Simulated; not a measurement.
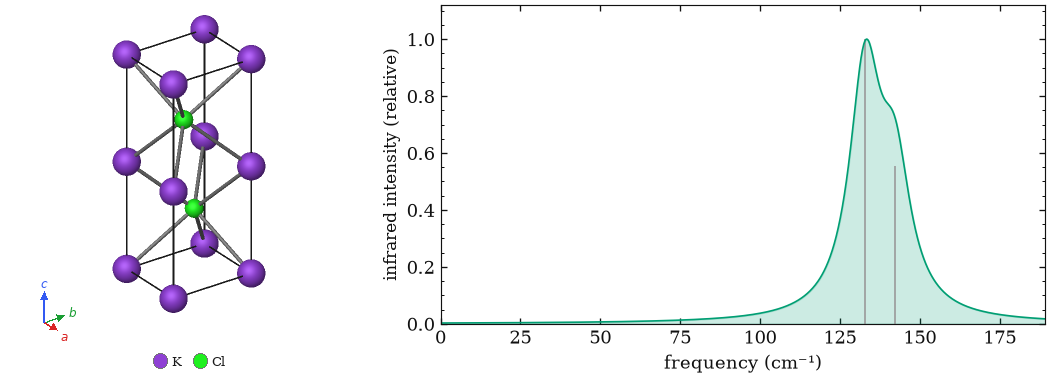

Caption: Infrared spectrum of the zone-centre phonons for KCl, space group P6_3/mmc (No. 194) (cell built by us, not taken from a database). Lines are broadened by Lorentzians of 12 cm⁻¹ full width; the spectrum is scaled to its strongest line. These are zero-field (TO) frequencies; inactive modes don't show. The conventional cell is drawn beside the plot.

The strongest infrared line is at 132.9 cm⁻¹, followed by 142.2 (55 % of it).

Computed with an electronic-structure code: perturbation theory at the zone centre of a relaxed insulator, optical modes (intensities summed over a level), dielectric tensors and Born charges, a negative frequency is imaginary, spin-unpolarised plane waves. Level: PBEsol.

- periodic directions: 3
- potentials: PAW
- wave cutoff: 420 eV
- k mesh: 6×6×4

Starting cell:
```
CELL_PARAMETERS angstrom
4.30778 0.00000 0.00000
-2.15389 3.73065 0.00000
0.00000 0.00000 7.58831
ATOMIC_POSITIONS crystal
K 0.00000 0.00000 0.00000
K 0.00000 0.00000 0.50000
Cl 0.33333 0.66667 0.25000
Cl 0.66667 0.33333 0.75000
```

Input file:
```
crystal:
  lattice:
    - [4.3077832203, 0.0, 0.0]
    - [-2.1538916102, 3.7306497028, 0.0]
    - [0.0, 0.0, 7.5883145401]
  atoms:
    - { symbol: K, position: [0.0, 0.0, 0.0] }
    - { symbol: K, position: [0.0, 0.0, 0.5] }
    - { symbol: Cl, position: [0.3333333333, 0.6666666667, 0.25] }
    - { symbol: Cl, position: [0.6666666667, 0.3333333333, 0.75] }
kpoints:
  mp_grid: { grid: [6, 6, 4] }
hamiltonian:
  xc: pbesol
scf:
  occupations: { method: fixed }
phonons:
  method: dfpt
  dielectric: true
  qpoints: [[0, 0, 0]]
  rigid_motions: translations
```

Run as:
```bash
dft run input.yaml --threads 2 --pin off --max-ram 2211MiB --backend cpu --events-out ev --progress --plain --runs-dir out
```

Run time: the PBEsol phonon run behind this took 1.9 min on 2 threads of Intel Xeon at 2.5 GHz (Skylake/Cascade Lake), with a peak memory of 0.8 GiB. The host was shared, so the time is rough. The program was a development build.
